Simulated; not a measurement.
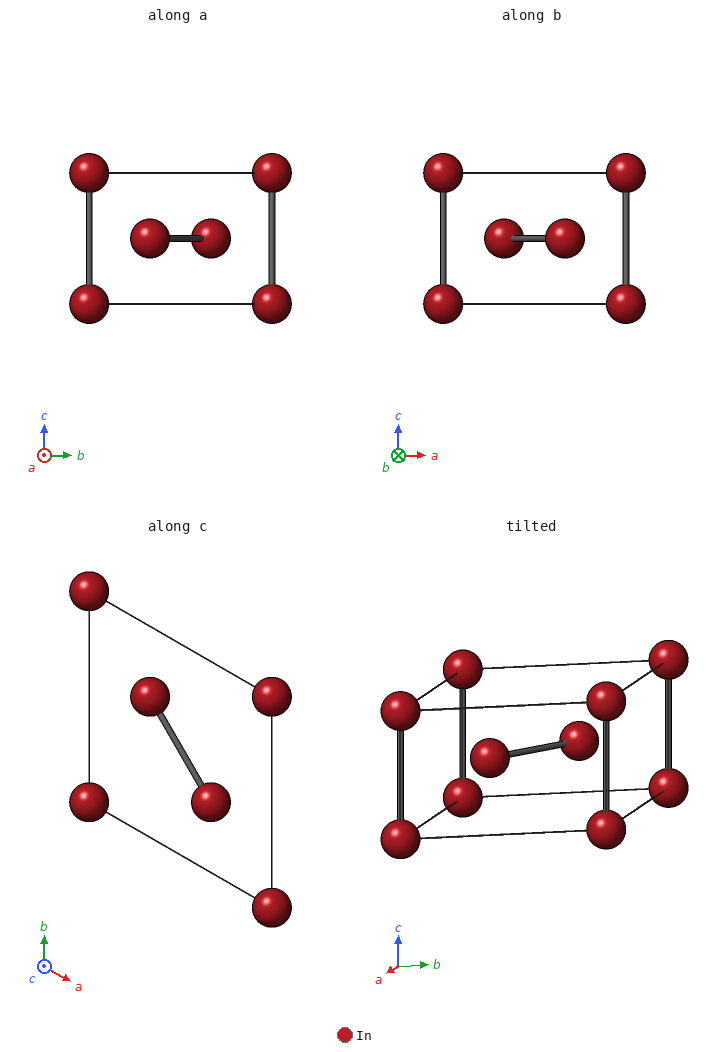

This ball-and-stick model is shown along the a axis, along the b axis, along the c axis and slightly off an axis. The wireframe shows the conventional unit cell.

Lattice parameters: a = 5.2921 Å, b = 5.2921 Å, c = 3.2861 Å, α = 90.000°, β = 90.000°, γ = 120.000°.

### Convert the drawing into a CIF with its space group and independent sites.

```cif
data_structure
_symmetry_space_group_name_H-M 'P 6/m m m'
_symmetry_Int_Tables_number 191
_cell_length_a 5.2921
_cell_length_b 5.2921
_cell_length_c 3.2861
_cell_angle_alpha 90.000
_cell_angle_beta 90.000
_cell_angle_gamma 120.000
_cell_volume 79.70
loop_
_atom_site_label
_atom_site_type_symbol
_atom_site_symmetry_multiplicity
_atom_site_Wyckoff_symbol
_atom_site_fract_x
_atom_site_fract_y
_atom_site_fract_z
_atom_site_occupancy
In1 In 1 a 0.0000 0.0000 0.0000 1
In2 In 2 d 0.3333 0.6667 0.5000 1
```

The structure comes from a structure type filled with this element by a generator (whether the element takes this form wasn't checked). Earlier steps of the study may have refined or changed the cell and positions. It was run through an electronic-structure code as a DFT input.

Cost: the revPBE equation of state behind this (3 atoms in its input) took 2.2 s (wall time) on 2 threads (processor not recorded). The program was a development build.
